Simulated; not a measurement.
**ThSb2: density-of-states calculation (part 1 of 2)**

System: ThSb2 (P4/nmm, 6 atoms in the cell).
Method: DFT PBE+U by linear response, scalar-relativistic, plane waves, PAW, no spin polarisation.

It belongs to a series of runs on one base structure; here: U by linear-response. Figures and captions count atoms from 1; the log counts them from 0 in places.

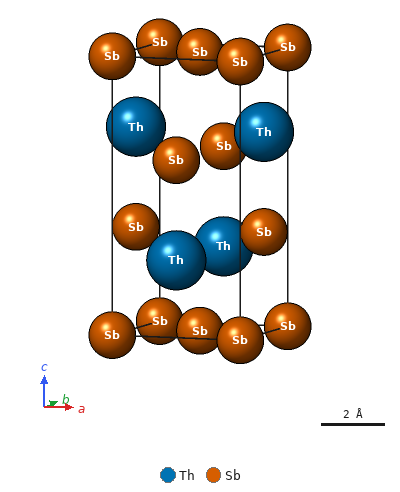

The structure as given in the input (spheres-only view of the cell of the calculation, seen slightly off an axis).

## Key numbers

| quantity | value |
| --- | --- |
| outcome | converged |
| space group (tolerance 0.01 Å) | P4/nmm (129) |
| electrons treated | 84 |
| free energy | −52408.7410 eV |
| Fermi energy | 12.755 eV |
| gap on the k-point mesh | none (metallic) |
| pressure | 3.41 GPa |
| largest force (length of the vector) | 0.128 eV/Å |
| hardware | 8 threads of Arm Neoverse V2, 24 GiB of memory available, shared host |
| wall time | 36 s (CPU time 4.5 min) |
| peak memory | 1.7 GiB |

## Remarks

Warnings of the run: the SCF threshold is looser than advised for the printed stress. Spin–orbit coupling is left out, which matters for Th.

## Input
```yaml
crystal:
  lattice:
    - [4.3893744252, 0.0, 0.0]
    - [0.0, 4.3893744252, 0.0]
    - [0.0, 0.0, 9.0206123155]
  atoms:
    - { symbol: Th, position: [0.5, 0.0, 0.2774785196] }
    - { symbol: Th, position: [0.0, 0.5, 0.7225214804] }
    - { symbol: Sb, position: [0.5, 0.0, 0.6366286403] }
    - { symbol: Sb, position: [0.0, 0.5, 0.3633713597] }
    - { symbol: Sb, position: [0.0, 0.0, 0.0] }
    - { symbol: Sb, position: [0.5, 0.5, 0.0] }
basis:
  ecutwfc: 420
  ecutrho_ratio: 4
kpoints:
  mp_grid: { grid: [6, 6, 4] }
hamiltonian:
  xc: pbe
  hubbard:
    sites: [{ species: Th, l: f, u_eff: linear-response }]
    lr: { qmesh: [2, 2, 1] }
    projectors: all-electron-atomic
scf:
  occupations: { method: gaussian, width: 0.05 }
output:
  forces: true
  stress: true
  eigenvalues: true
  populations: true
  hubbard: { sites: [{ species: Th, l: f }] }
  dos: { projected: true, de: 0.02 }
  write_density: true
  write_potential: true
  elf: true
  volumetric_format: npy
```

Launch command:
```bash
dft run input.yaml --threads 8 --pin off --max-ram 12288MiB --backend cpu --events-out ev --progress --plain --runs-dir out
```

## Log
```
Warning: output.stress: scf.convergence.dr2_threshold = 1e-7 eV (the SCF's general default) is looser than the 6e-10 eV advised for a printed stress (1e-10 eV for each atom of the cell: 6). What an SCF threshold leaves in a stress goes as its square root, and in the free energy as the threshold itself, and one threshold admits the most on a small cell: of the crystals measured, under no hybrid functional and no lock of the moments, on runs that ended without the residual-converged pass, on stresses that held no estimate of that error, the worst erred by over 100 MPa in a component at 1e-7 eV an atom and by under 5 at 1e-10. Set scf.convergence.dr2_threshold to 6e-10 eV or tighter. The threshold is an SCF's pass mark: one that does not reach it within its budget of iterations ends unconverged, or closes short of it on a stop that the run arms, and scf.convergence.dr2_threshold's page says what that costs each kind of run
Th: projections on atomic orbitals take those of the free atom [Xe 4f14 5d10] 5f0 6s2 6p6 6d2 7s2, of charge +0.00 (hamiltonian.pseudopotentials.projection_atoms); the dataset's partial waves leave at most 9.8e-5 of an orbital's norm unspanned inside its sphere
Sb: projections on atomic orbitals take those of the free atom [Kr] 4d10 5s2 5p3, of charge +0.00 (hamiltonian.pseudopotentials.projection_atoms); the dataset's partial waves leave at most 3.6e-6 of an orbital's norm unspanned inside its sphere
Engine: dft, aarch64-unknown-linux-gnu
Pseudopotentials: kind: paw
Pseudopotential: Th, paw, valence charge 12, recommended cutoff 420 eV (normal), Th.paw
Pseudopotential: Sb, paw, valence charge 15, recommended cutoff 420 eV (normal), Sb.paw
Functional definition: PBE
  parameter kappa = 0.804
  parameter beta = 0.06672455060314922
  exchange = pbe_x(kappa = kappa, mu = beta*pi^2/3)
  correlation = pbe_c(beta = beta)
davidson cushion auto → on  (block headroom 9 < Hubbard manifold empty extent 14; pin scf.eigensolver.cushion to override)
LR-U cycle 1: input U_eff = [0.000, 0.000] eV
Crystal: 6 atoms, lattice volume = 173.797 Å³
Basis set: ecut = 420 eV, 3439 PW (Γ), exchange–correlation on 60×60×128 points (8 copies of the dense FFT grid, shifted against one another)
Bands: 51, of which v1, the nominal top of the filled ones, is band 42 counted from 1 (41 counted from 0)
Symmetry: 16 space group operations
Space group: P4/nmm (ITA 129), of the structure as read, at distance tolerance 5.6e-5 Å
k-points: 30 of 144
Non-local potential: Th, projectors of the file, l = 0: 3, l = 1: 2, l = 2: 2, l = 3: 3
Non-local potential: Sb, projectors of the file, l = 0: 2, l = 1: 2, l = 2: 2, l = 3: 2
PAW form: soft (Blöchl's): semilocal exchange-correlation on the pseudo side does not see the compensation charge
PAW one-centre angular grid: Th, 590 points (default); XC on 64 Gauss nodes
PAW one-centre angular grid: Sb, 590 points (default); XC on 64 Gauss nodes
Initial density: superposition of atomic densities (chi_scale 0.1, normalization cell, long waves of neutral atoms under a Hubbard term (reshape's long-wave potential 0.12 eV rms, cloud 3.45 Å wide))
Initial wavefunctions: pseudopotential atomic-orbital guess
Functional: x = pbe(κ = 0.804, μ = 0.2195149727645171), c = pbe(β = 0.06672455060314922)
iter 1 solved again at ethr=1.32e-2 eV; its pass at ethr=1.00e-1 eV (dr2=1.11e1 eV) is discarded
SCF iter   1: F=—  HF=-52411.786558 eV  |F-HF|=—  |Δ(HF+E_count)|=         —  Δρ=3.53e-2  dr2=1.09e1  ethr=1.32e-2  ⟨swp⟩=2.8  Hψ=7821  notcnv=0
preconditioner: auto → Resta (q_TF=auto, 2.417 Å⁻¹)  ε∞=10.0  [insulator: Δε(μ)=0.067 eV  Ē_g=4.980 eV  σ=0.050 eV  W_gap=0.65  n_scr=38 (ndim 8)  ℏωp=14.9 eV  f_vac=0.000  D(μ)=2.24/eV (n_scr^D=8)  ε∞_Penn≈10.0]
SCF iter   2: F=—  HF=-52410.077195 eV  |F-HF|=—  |Δ(HF+E_count)|=    1.71e0  Δρ=1.77e-2  dr2=1.92e0  ethr=1.30e-2  ⟨swp⟩=3.8  Hψ=3649  notcnv=0
iter 3 solved again at ethr=1.36e-4 eV; its pass at ethr=2.28e-3 eV (dr2=1.14e-1 eV) is discarded
SCF iter   3: F=—  HF=-52409.884125 eV  |F-HF|=—  |Δ(HF+E_count)|=   1.93e-1  Δρ=5.44e-3  dr2=1.17e-1  ethr=1.36e-4  ⟨swp⟩=3.8  Hψ=8037  notcnv=0
SCF iter   4: F=—  HF=-52409.872300 eV  |F-HF|=—  |Δ(HF+E_count)|=   1.18e-2  Δρ=2.58e-3  dr2=3.12e-2  ethr=1.36e-4  ⟨swp⟩=4.5  Hψ=3939  notcnv=0  defer=1
SCF iter   5: F=—  HF=-52409.870154 eV  |F-HF|=—  |Δ(HF+E_count)|=   2.15e-3  Δρ=7.34e-4  dr2=1.72e-3  ethr=3.71e-5  ⟨swp⟩=3.4  Hψ=3797  notcnv=0  defer=2
SCF iter   6: F=—  HF=-52409.870381 eV  |F-HF|=—  |Δ(HF+E_count)|=   2.28e-4  Δρ=3.55e-4  dr2=4.50e-4  ethr=2.05e-6  ⟨swp⟩=4.3  Hψ=4311  notcnv=0
SCF iter   7: F=—  HF=-52409.870353 eV  |F-HF|=—  |Δ(HF+E_count)|=   2.85e-5  Δρ=1.49e-4  dr2=4.64e-5  ethr=5.36e-7  ⟨swp⟩=3.8  Hψ=3828  notcnv=0
SCF iter   8: F=—  HF=-52409.870345 eV  |F-HF|=—  |Δ(HF+E_count)|=   7.99e-6  Δρ=5.25e-5  dr2=5.98e-6  ethr=5.52e-8  ⟨swp⟩=3.4  Hψ=3980  notcnv=0
SCF iter   9: F=—  HF=-52409.870345 eV  |F-HF|=—  |Δ(HF+E_count)|=   2.09e-7  Δρ=1.54e-5  dr2=2.54e-6  ethr=7.12e-9  ⟨swp⟩=4.2  Hψ=4006  notcnv=0
SCF iter  10: F=—  HF=-52409.870345 eV  |F-HF|=—  |Δ(HF+E_count)|=   1.94e-7  Δρ=6.01e-6  dr2=8.36e-8  ethr=3.02e-9  ⟨swp⟩=3.3  Hψ=3337  notcnv=0
SCF iter  11: F=—  HF=-52409.870345 eV  |F-HF|=—  |Δ(HF+E_count)|=   1.91e-9  Δρ=1.14e-6  dr2=3.49e-9  ethr=9.95e-11  ⟨swp⟩=4.7  Hψ=4837  notcnv=0
SCF iter  12: F=—  HF=-52409.870345 eV  |F-HF|=—  |Δ(HF+E_count)|=  5.97e-10  Δρ=2.72e-7  dr2=2.75e-10  ethr=4.15e-12  ⟨swp⟩=3.7  Hψ=3976  notcnv=0
SCF iter  13: F=—  HF=-52409.870345 eV  |F-HF|=—  |Δ(HF+E_count)|=    0.00e0  Δρ=6.83e-8  dr2=2.46e-11  ethr=1.00e-12  ⟨swp⟩=3.3  Hψ=3246  notcnv=0
SCF iter  14: F=-52409.870345 eV  HF=-52409.870345 eV  |F-HF|=1.46e-11  |Δ(HF+E_count)|=  1.46e-11  Δρ=2.90e-8  dr2=1.60e-12  ethr=1.00e-12  ⟨swp⟩=2.0  Hψ=3127  notcnv=0
SCF 1 converged in 14 iterations: F = -52409.870345 eV  dr2 = 1.60e-12
  greatest PAW one-centre occupation: 0.996 electrons in one spin orbital (limit 2), on the Sb atom at site 5 (counted from 0), in its partial waves of l = 2
LR-U reference ψ shed before the perturbed-orbit SCFs — 0.08 GiB of wavefunction and exchange-operator storage released
NSCF: frozen V_eff on 30 k-points
NSCF: frozen V_eff on 96 k-points
DFPT response loops at q = (0, -0.5, 0) (fractional): preconditioner auto → Kerker (q_TF=auto, 2.417 Å⁻¹) (partly filled bands, converged f_vac=0.000); β = 1.00, the filter's whole step (`scf.mixing.beta` (0.50) is not read by the response loops under this deck's `scf.mixing.preconditioner`; to damp them name `kerker` or `kerker_dos`, under which they read `scf.mixing.beta`, and type it under 1.00, their step now; both keys bind the ground state too); Broyden in place of MSR1
NSCF: frozen V_eff on 30 k-points
DFPT response loops at q = (0, 0, 0) (fractional): mixed as the last ones told, above
NSCF: frozen V_eff on 60 k-points
DFPT response loops at q = (-0.5, -0.5, 0) (fractional): mixed as the last ones told, above
LR-U cycle 1: largest |computed − input| of the U and V asked for = 1.4702 eV
LR-U result after 1 cycle(s), on the 2×2×1 q mesh at shift [0, 0, 0]:
  orbit [0, 1]: n₀ = 0.9076, χ₀ = -0.4805 eV⁻¹, χ = -0.2813 eV⁻¹, U = 1.470 eV (written back: yes)
  q = [0.0000, 0.0000, 0.0000], weight 0.2500: sites [0] shifted on 30 pairs of k-points with 51 bands, 6 passes, the loops' stops and last bands leave some 1.9e-4 eV⁻¹ in χ
  q = [0.0000, -0.5000, 0.0000], weight 0.5000: sites [0] shifted on 48 pairs of k-points with 51 bands, 4 passes, the loops' stops and last bands leave some 2.8e-4 eV⁻¹ in χ
  q = [-0.5000, -0.5000, 0.0000], weight 0.2500: sites [0] shifted on 30 pairs of k-points with 51 bands, 4 passes, the loops' stops and last bands leave some 2.2e-4 eV⁻¹ in χ
SCF iter   1: F=—  HF=-52410.402233 eV  |F-HF|=—  |Δ(HF+E_count)|=         —  Δρ=3.34e-2  dr2=9.24e0  ethr=3.10e-3  ⟨swp⟩=6.4  Hψ=6536  notcnv=0
preconditioner: auto → Resta (q_TF=auto, 2.417 Å⁻¹)  ε∞=8.5  [insulator: Δε(μ)=0.102 eV  Ē_g=5.448 eV  σ=0.050 eV  W_gap=0.56  n_scr=38 (ndim 8)  ℏωp=14.9 eV  f_vac=0.000  D(μ)=1.57/eV (n_scr^D=2)  ε∞_Penn≈8.5]
SCF iter   2: F=—  HF=-52408.961950 eV  |F-HF|=—  |Δ(HF+E_count)|=    1.44e0  Δρ=1.67e-2  dr2=1.32e0  ethr=3.10e-3  ⟨swp⟩=4.7  Hψ=2876  notcnv=0  defer=101
preconditioner: auto → Kerker (q_TF=auto, 2.417 Å⁻¹)  [metal: Δε(μ)=0.004 eV  Ē_g=5.853 eV  σ=0.050 eV  W_gap=0.05  n_scr=38 (ndim 8)  ℏωp=14.9 eV  f_vac=0.000  D(μ)=4.69/eV (n_scr^D=38)]
SCF iter   3: F=—  HF=-52408.756364 eV  |F-HF|=—  |Δ(HF+E_count)|=   2.06e-1  Δρ=5.60e-3  dr2=1.15e-1  ethr=1.57e-3  ⟨swp⟩=3.8  Hψ=2389  notcnv=0  defer=105
SCF iter   4: F=—  HF=-52408.742431 eV  |F-HF|=—  |Δ(HF+E_count)|=   1.39e-2  Δρ=2.03e-3  dr2=1.15e-2  ethr=1.37e-4  ⟨swp⟩=3.5  Hψ=2049  notcnv=0  defer=107
SCF iter   5: F=—  HF=-52408.741105 eV  |F-HF|=—  |Δ(HF+E_count)|=   1.33e-3  Δρ=6.04e-4  dr2=1.39e-3  ethr=1.37e-5  ⟨swp⟩=2.1  Hψ=2012  notcnv=0  defer=107
SCF iter   6: F=—  HF=-52408.741032 eV  |F-HF|=—  |Δ(HF+E_count)|=   7.30e-5  Δρ=2.16e-4  dr2=1.92e-4  ethr=1.65e-6  ⟨swp⟩=2.2  Hψ=2002  notcnv=0  defer=107
SCF iter   7: F=—  HF=-52408.741021 eV  |F-HF|=—  |Δ(HF+E_count)|=   1.06e-5  Δρ=7.10e-5  dr2=2.46e-5  ethr=2.29e-7  ⟨swp⟩=2.0  Hψ=2321  notcnv=0  defer=107
SCF iter   8: F=—  HF=-52408.741016 eV  |F-HF|=—  |Δ(HF+E_count)|=   4.67e-6  Δρ=1.93e-5  dr2=2.41e-6  ethr=2.93e-8  ⟨swp⟩=2.0  Hψ=1883  notcnv=0  defer=107
SCF iter   9: F=—  HF=-52408.741016 eV  |F-HF|=—  |Δ(HF+E_count)|=   1.40e-7  Δρ=5.17e-6  dr2=1.55e-7  ethr=2.87e-9  ⟨swp⟩=2.0  Hψ=1865  notcnv=0  defer=107
SCF iter  10: F=-52408.741016 eV  HF=-52408.741016 eV  |F-HF|=5.44e-9  |Δ(HF+E_count)|=  4.37e-11  Δρ=1.54e-6  dr2=1.17e-8  ethr=1.19e-10  ⟨swp⟩=21.1  Hψ=12472  notcnv=0
SCF 2 converged in 10 iterations: F = -52408.741016 eV  dr2 = 1.17e-8
SCF converged after 10 iterations
Free energy (F): -52408.741016 eV
Harris-Foulkes:  -52408.741016 eV  (|F-HF|=5.44e-9)
Internal energy: -52408.734390 eV  (E = F + TS)
E sigma→0 (E₀):  -52408.737703 eV
Entropy (-TS):   -0.006626 eV (-1.104 meV/atom)
Fermi energy:    12.754639 eV
```
